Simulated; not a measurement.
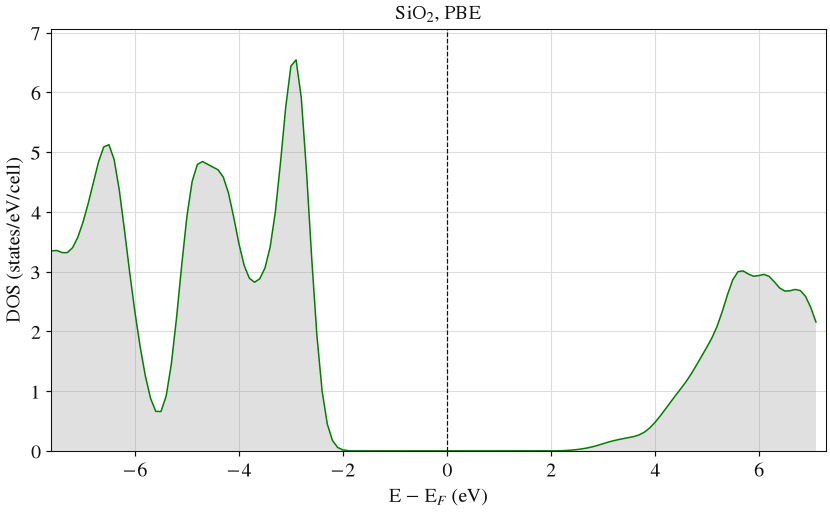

What does this figure show?

Density of states of SiO₂, space group P4_2/nmc (No. 137), 6 atoms in the cell, relaxed with r2SCAN (a = 2.825 Å, c = 8.189 Å (tetragonal axes)). PBE, built-in PAW set, no spin polarisation, no spin-orbit coupling, 10×10×4 k mesh, 420 eV cutoff, Fermi-Dirac smearing of 0.02 eV. Energies are counted from the Fermi level. The DOS curve is built from the levels of the k mesh with Gaussians 0.55 eV wide, which also blur the band edges; ripples of that width can come from the mesh.

There is a gap; over the k points computed it is 5.18 eV (indirect; the smallest direct gap on the k mesh is 5.54 eV). Within the window shown, the tallest peak of the filled states lies 0.3 eV under the valence-band top, at about 6.5 states per eV and cell.

LDA, GGA and most meta-GGA functionals understate gaps. The cell is at 7 GPa in this functional. The usual form of SiO2 is α-quartz.

The PBE band structure behind this (6 atoms in its input) took 2.7 s on 2 threads of AMD EPYC 7R13 (Zen 3). The command was `dft run input.yaml --threads 2 --pin off --max-ram 20275MiB --backend cpu --events-out ev --progress --plain --runs-dir out`. The host was shared, so the time is rough. The program was a development build.
